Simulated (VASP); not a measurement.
This input was run:

POSCAR:
```
KI
1.0
    4.4335410000      0.0000000000      0.0000000000
    0.0000000000      4.4335410000      0.0000000000
    0.0000000000      0.0000000000      4.4335410000
K I
1 1
Direct
    0.0000000000      0.0000000000      0.0000000000
    0.5000000000      0.5000000000      0.5000000000
```

INCAR.step1:
```
ALGO = Fast
EDIFF = 1E-6
ENCUT = 520
GGA = PE
ISIF = 2
ISMEAR = -1
LASPH = True
LCHARG = True
LREAL = False
LWAVE = False
NBANDS = 15
NELM = 100
PREC = Accurate
SIGMA = 0.1
```

KPOINTS.step1:
```
k-points
0
Gamma
  6 6 6
```

INCAR.step2:
```
ALGO = Fast
EDIFF = 1E-6
ENCUT = 520
GGA = PE
ICHARG = 11
ISIF = 2
ISMEAR = -5
LASPH = True
LCHARG = False
LORBIT = 11
LREAL = False
LWAVE = False
NEDOS = 2001
NELM = 100
PREC = Accurate
SIGMA = 0.1
```

KPOINTS.step2:
```
k-points
0
Gamma
  9 9 9
```

System: CsCl-type KI, space group Pm-3m (No. 221), 2 atoms in the cell.

Level of theory: PBE, VASP PAW PBE potentials, release 64 (K_sv, I), no spin polarisation, no spin-orbit coupling, 6×6×6 k mesh in the self-consistent step, 520 eV cutoff; code VASP.

What will the density of states look like?

There is a gap; over the k points computed it is 3.12 eV. By projected weight, the top eV of the valence band is I p almost alone (inside the spheres).

The density of states was taken on a 9×9×9 mesh with the tetrahedron method. Spin-orbit coupling is left out, which matters for I. LDA, GGA and most meta-GGA functionals understate gaps. The usual form of KI is rocksalt. The cell was built from a pattern and not relaxed, so its bond lengths can be off.

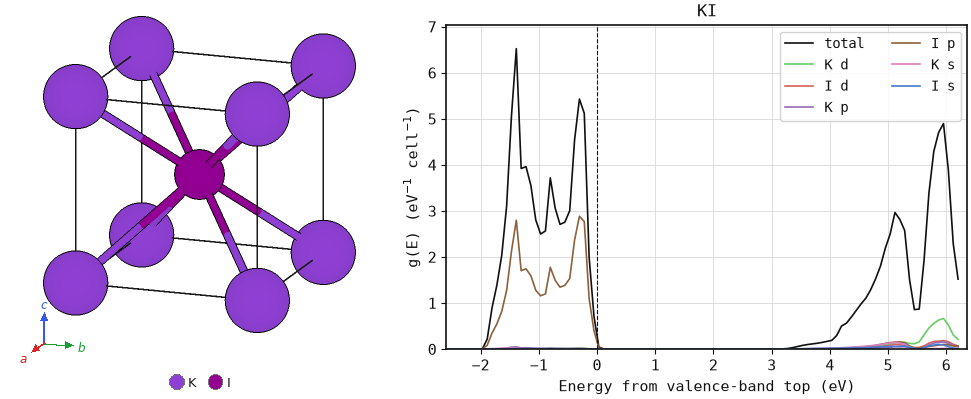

Density of states, beside the structure. Energies are counted from the top of the valence band. The partial curves are projected inside the PAW spheres; the rest of the total lies in parts that aren't drawn and between the spheres.

The VASP run behind this (2 atoms in its input) took 64 s on one MPI rank of Intel Xeon Platinum 8259CL (Skylake/Cascade Lake). The command was `mpirun -np 1 vasp_std > vasp.out`. The host was shared with other jobs.
